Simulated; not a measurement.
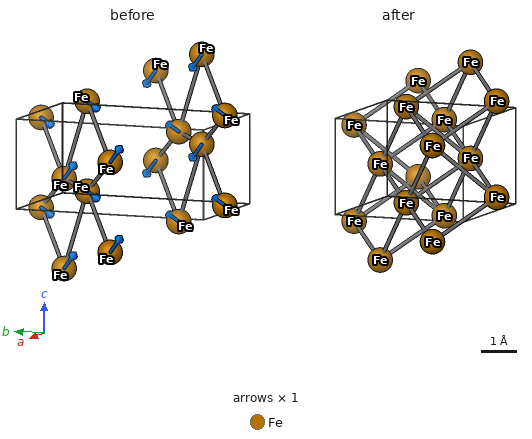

The structure of solid Fe (built on the N_62 type) (coarse preliminary run) before (left) and after (right) a relaxation, at one scale. The blue arrows give the displacements (the part carried along by the change of the cell is left out), at their true length.

A ball-and-stick model of the cell of the calculation, seen from a free direction.

Case: N type (Pnma, No. 62).

The calculation used DFT PBE, scalar-relativistic, plane waves, PAW. (plane-wave cutoff 420 eV; k-point mesh 6 × 4 × 6; occupations gaussian; smearing width 0.1 eV; collinear spin; cell and atoms relaxed; force threshold 0.04 eV/Å; at most 70 steps)

> What changed between the two?

The energy falls by 1949 meV per atom in 12 accepted moves (14 points after the start). Largest force component: 3.7 eV/Å at the start, 0.00061 eV/Å at the end. Pressure: 16.93 GPa at the start and 0.05 GPa at the end. The SCF was repeated twice at an unchanged geometry on a basis and grid sized afresh for the cell, which shifted the energy by 6.1 meV per atom at most. The largest moves relative to the cell, 1.00 Å, are those of Fe atoms. The drawn cell changes as follows: a 3.533 → 4.012 Å (+13.5 %), b 5.858 → 4.015 Å (−31.5 %), c 2.635 → 2.816 Å (+6.9 %); the volume changes by −16.8 %. Some distances before and after: Fe–Fe 3.598 → 2.452 Å, Fe–Fe 1.868 → 2.451 Å, Fe–Fe 2.689 → 2.451 Å, Fe–Fe 2.635 → 2.816 Å. New near contacts form: Fe–Fe (3.60 → 2.45 Å). Among the angles between lasting bonds that change: Fe–Fe–Fe 142.1° → 109.9°, Fe–Fe–Fe 150.0° → 180.0°, Fe–Fe–Fe 82.1° → 109.9°. The space group (tolerance 0.01 Å) goes from Pnma (No. 62) to I4/mmm (No. 139).

Limits of the set-up: the k-point mesh may be coarse for a cell with partly filled bands.

Cost: the PBE cell relaxation behind this (4 atoms in its input) took 3.8 min of wall time on one thread (processor not recorded). The program was a development build.
